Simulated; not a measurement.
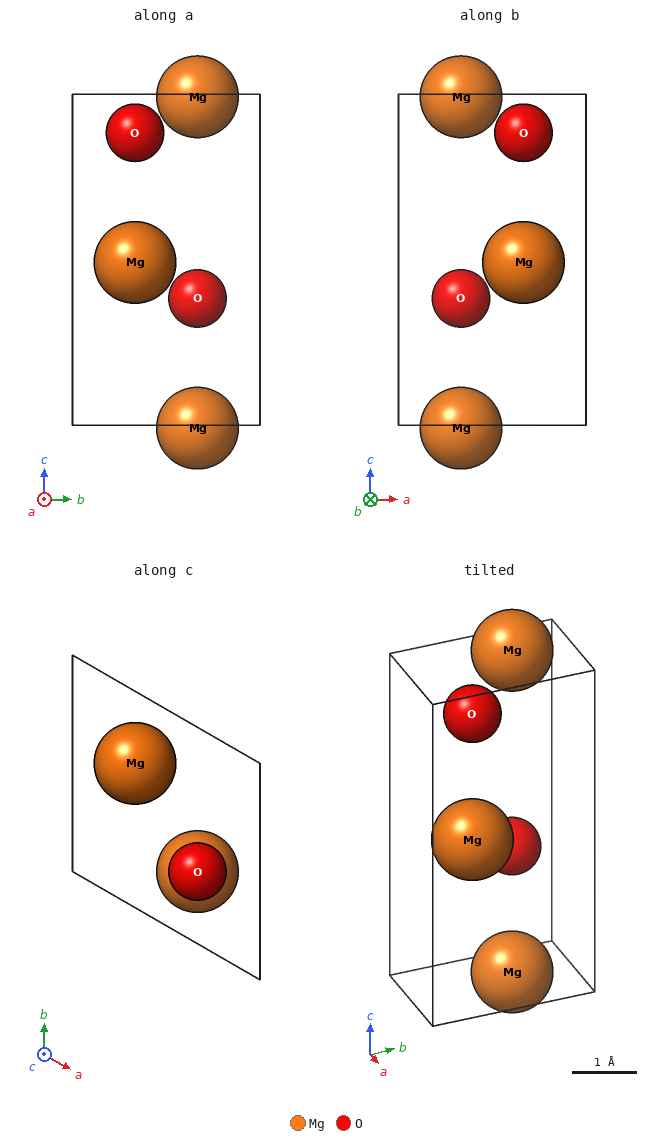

View along the a axis, along the b axis, along the c axis and slightly off an axis, drawn as a spheres-only model. Lines trace the edges of the conventional unit cell.

Lattice parameters: a = 3.4197 Å, b = 3.4197 Å, c = 5.2357 Å, α = 90.000°, β = 90.000°, γ = 120.000°.

**Convert the drawing into a CIF in P1 with every atom of the cell, with free fractional coordinates to two decimals.**

```cif
data_structure
_symmetry_space_group_name_H-M 'P 1'
_symmetry_Int_Tables_number 1
_cell_length_a 3.4197
_cell_length_b 3.4197
_cell_length_c 5.2357
_cell_angle_alpha 90.000
_cell_angle_beta 90.000
_cell_angle_gamma 120.000
_cell_volume 53.03
loop_
_atom_site_label
_atom_site_type_symbol
_atom_site_fract_x
_atom_site_fract_y
_atom_site_fract_z
_atom_site_occupancy
Mg1 Mg 0.3333 0.6667 0.99 1
Mg2 Mg 0.6667 0.3333 0.49 1
O1 O 0.3333 0.6667 0.38 1
O2 O 0.6667 0.3333 0.88 1
```

The structure comes from a structure type filled with these elements by a generator (whether the compound takes this form wasn't checked). The cell was then strained or its atoms displaced on purpose. An electronic-structure calculation with the program was run on it.

At this level of theory the run's own cell isn't at rest (stretched, at -12 GPa), so its distances can differ from those at equilibrium, the more so the softer the solid.

The HSE06 single point behind this (4 atoms in its input) took 34 s of wall time on one NVIDIA H100 GPU, with 2 threads of AMD EPYC 7R13 (Zen 3). The host was shared, so the time is rough. The program was a development build.
